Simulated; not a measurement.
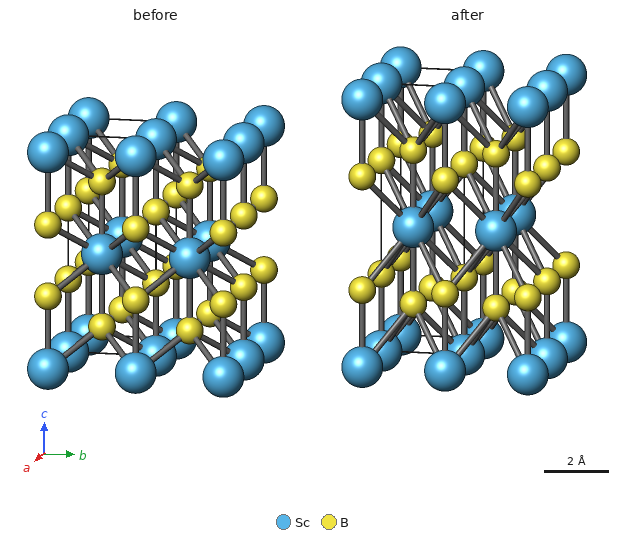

The structure of crystalline ScB$_{2}$ (built on the MoSi2 (C11b)_139 type) (coarse preliminary run) before (left) and after (right) a relaxation, at one scale.

A ball-and-stick model of the conventional cell (2 times the calculation's cell), repeated 2 × 2 × 1 with one cell outlined, seen slightly off an axis. Lengths and directions refer to the drawn axes.

Case: MoSi2 (C11b) type (I4/mmm, No. 139).

Level of theory: DFT PBE, scalar-relativistic, plane waves, PAW.

Input
```yaml
crystal:
  lattice:
    - [-1.4226025818, 1.4226025818, 3.4898219584]
    - [1.4226025818, -1.4226025818, 3.4898219584]
    - [1.4226025818, 1.4226025818, -3.4898219584]
  atoms:
    - { symbol: Sc, position: [0.0, 0.0, 0.0] }
    - { symbol: B, position: [0.665, 0.665, 0.0] }
    - { symbol: B, position: [0.335, 0.335, 0.0] }
basis:
  ecutwfc: 420
kpoints:
  mp_grid: { grid: [8, 8, 8] }
hamiltonian:
  xc: pbe
scf:
  occupations: { method: gaussian, width: 0.1 }
  lower_state_search: "off"
output:
  forces: true
  stress: true
  eigenvalues: true
relax:
  adjacent_minimum: "off"
  f_tol: 0.04
  max_steps: 70
  cell: { stress_tol: 0.4 }
```

Command:
```bash
dft run input.yaml --threads 1 --pin off --max-ram 2560MiB --backend cpu --events-out ev --progress --plain --runs-dir out
```

> Summarise the run.

After 10 accepted moves (12 points after the start) the energy has fallen by 945 meV per atom. Largest force component: 2 eV/Å at the start, 0.0015 eV/Å at the end. The pressure goes from 42.25 to −0.10 GPa. At 2 points the geometry stayed and the basis and grid were re-selected for the new cell (energy shift of 8.7 meV per atom at most each time). The largest moves relative to the cell, 0.41 Å, are those of B2 and B3. B3 goes along −c. Sc stays in place. The volume changes by +10.0 %, with a = b 2.845 → 2.686 Å (−5.6 %), c 6.980 → 8.617 Å (+23.5 %). Near-neighbour distances that change, for instance: B2–B3 2.303 → 3.659 Å, B2–B3 (another image) 2.336 → 2.007 Å, Sc1–B2 2.318 → 2.637 Å, Sc1–Sc1 2.845 → 2.686 Å. Bond angles that change, for instance: Sc1–B2–Sc1 120.4° → 92.1°, Sc1–B2–Sc1 75.7° → 61.2°, Sc1–B2–Sc1 119.8° → 133.9°. The space group stays I4/mmm (No. 139). The run took 22 s on 1 thread of Arm Neoverse V1, on a shared host, peak memory 0.32 GiB.
